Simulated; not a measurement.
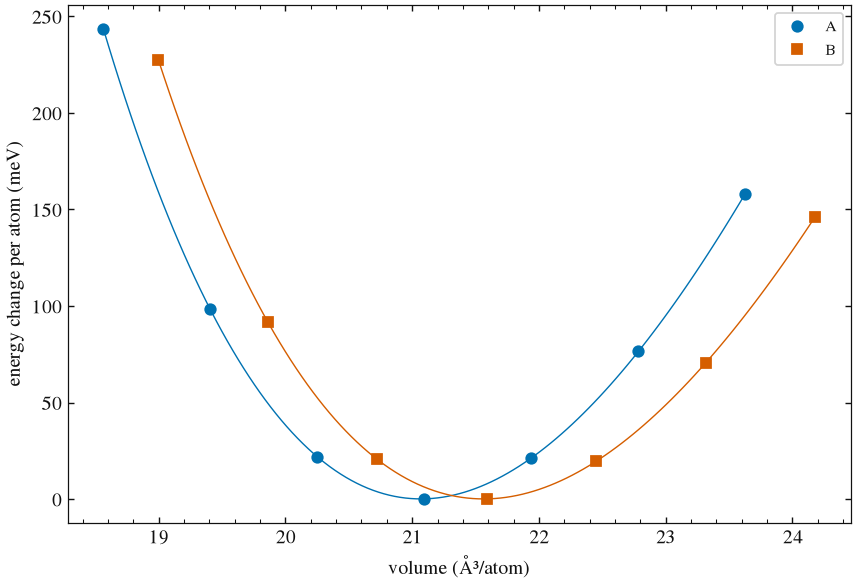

The figure compares two calculations of the energy against volume, each curve from its own zero. The first is for Ir, space group Fd-3m (No. 227).

The cell holds 2 atoms.

Calculation: plane-wave DFT, scalar-relativistic PAW made under PBE with cores redone for the functional, no dispersion; the given relaxed cell is scaled uniformly, energy at zero smearing counts from the unscaled cell, pressure at the given Fermi-Dirac smearing is positive in compression. Level: PBE, spin-polarised. The state reached is without moments.

- wave cutoff: 420 eV
- smearing width: 0.05 eV
- k mesh: 11×11×11

In the second, the level changes from PBE to r2SCAN, each curve being scaled from that level's own relaxed cell. The second calculation uses wave cutoff 500 eV.

Question: Which of A and B is the second calculation, and what did the change do?

Answer: A. The equilibrium volume falls from 21.56 to 21.07 Å³/atom (−2.3 %) and the bulk modulus rises from 185 to 204 GPa (+10 %).

For both, limits of the calculation: search for a lower magnetic state is off.

V0 and the bulk modulus come from third-order Birch–Murnaghan fits.

Wall time of the runs with 2 atoms in the input: PBE equation of state (7 runs), 3.2 to 4.5 s each; r2SCAN equation of state (7 runs), 8.8 to 15 s each. They ran on 2 threads of Arm Neoverse V2. The times give a sense of scale, and aren't a controlled comparison. The hosts were shared with other jobs. The program was a development build.
